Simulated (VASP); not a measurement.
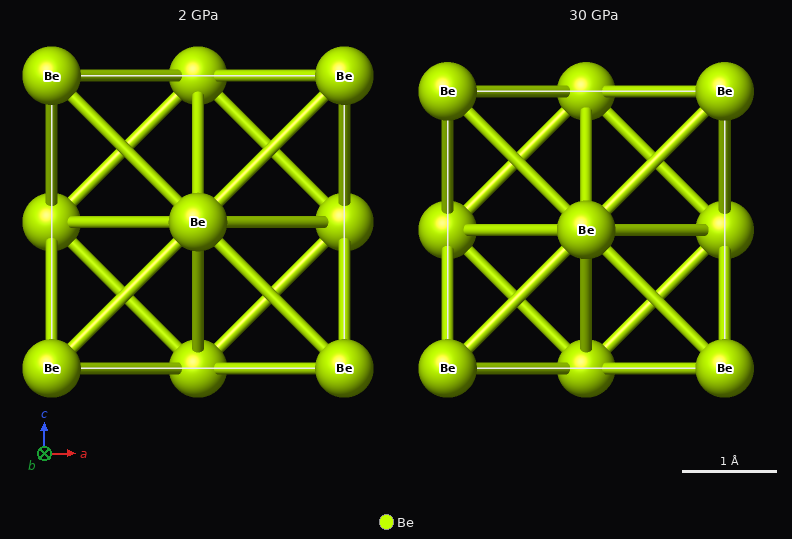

Solid Be (a generated structure, set up in Fm-3m), relaxed (cell and atoms) at several target pressures. The picture shows the first and the last member. Style: ball-and-stick. Shown: the conventional cell (4 times the calculation's cell), along the b axis. Lengths and directions refer to the drawn axes.

Computed with VASP 6.6.1: PBEsol, VASP PAW PBE potentials, recommended. Settings: plane-wave cutoff 600 eV; k-point mesh 14 × 14 × 14; occupations fermi-dirac; smearing width 0.05 eV; no spin polarisation.

```csv
pressure (GPa),volume (Å³/atom),a (Å)
2,7.689,3.133
5,?,?
10,7.276,3.076
20,6.855,3.016
30,6.520,2.966
```

Question: One row is withheld. What does the calculation give there?

Answer: A parabola through three neighbouring rows (2, 10, 20) gives, with Lagrange weights, (0.5208)(7.689) + (0.5625)(7.276) + (−0.0833)(6.855) = 7.526 Å³/atom. The calculation gives 7.521 Å³/atom (a = 3.110 Å). The estimate is 0.005 Å³/atom too high. From the first member to the last: Be–Be 2.215 → 2.097 Å.

The whole series:

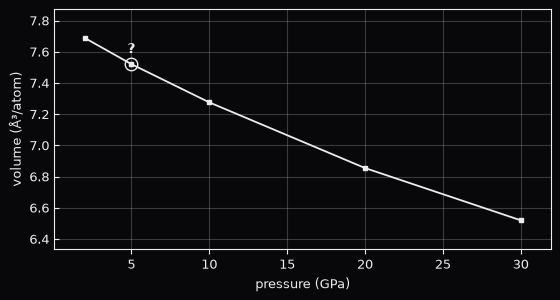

Run times: 5 timed runs behind this (PBEsol cell relaxation) took 2.5 to 3.7 s of wall time each (median 3 s), on one MPI rank of Intel Xeon 6975P-C (Granite Rapids). Launch command: `mpirun -np 1 vasp_std > vasp.out`. The hosts were shared with other jobs.
